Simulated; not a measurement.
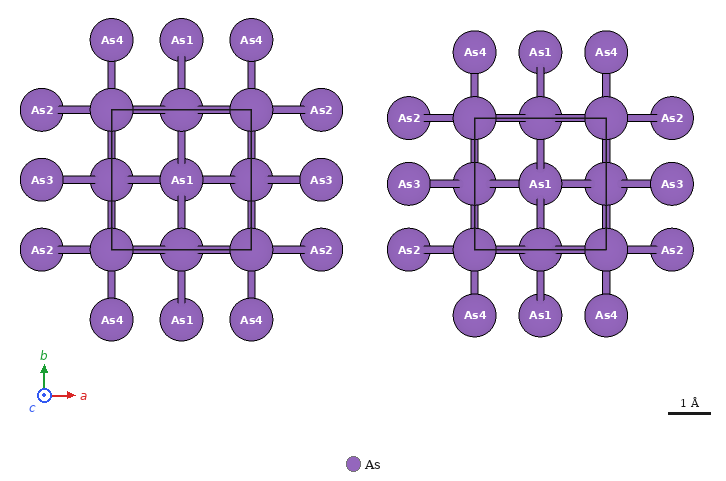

Two geometries of solid As (a generated structure, set up in I4_1/amd), drawn at one scale. One is the start of a relaxation, the other its converged end. The picture is a ball-and-stick view of the conventional cell (2 times the calculation's cell), seen along the c axis. Lengths and directions refer to the drawn axes.

Computed with DFT PBE, scalar-relativistic, plane waves, PAW. Settings: plane-wave cutoff 420 eV; k-point mesh 20 × 20 × 20; occupations gaussian; smearing width 0.1 eV; no spin polarisation; cell and atoms relaxed; force threshold 0.01 eV/Å; at most 80 steps.

Question: Which geometry has the lower energy?

Answer: The right one is the relaxed one. The energy falls by 81.4 meV per cell of the calculation in 10 accepted moves (12 points after the start). Largest force component: 0.29 eV/Å at the start, 0.00047 eV/Å at the end. Pressure: 0.14 GPa at the start and −0.01 GPa at the end. The line search rejected the trial step at point 4 of the run, counted from 0. The SCF was repeated once at an unchanged geometry on a basis and grid sized afresh for the cell, which shifted the energy by 1.4 meV per cell of the calculation at most. The largest moves relative to the cell, 0.096 Å, are those of As1, As2, As3 and As4. As4 goes along +c. The drawn cell changes as follows: a = b 3.375 → 3.177 Å (−5.9 %), c 23.440 → 22.861 Å (−2.5 %); the volume changes by −13.6 %. Some distances before and after: As1–As4 2.385 → 2.428 Å. Bond angles that change, for instance: As4–As1–As4 90.1° → 81.7°. The space group stays I4_1/amd (No. 141). Cost: 26 min on 1 thread of Arm Neoverse V2, on a shared host, peak memory 2 GiB.
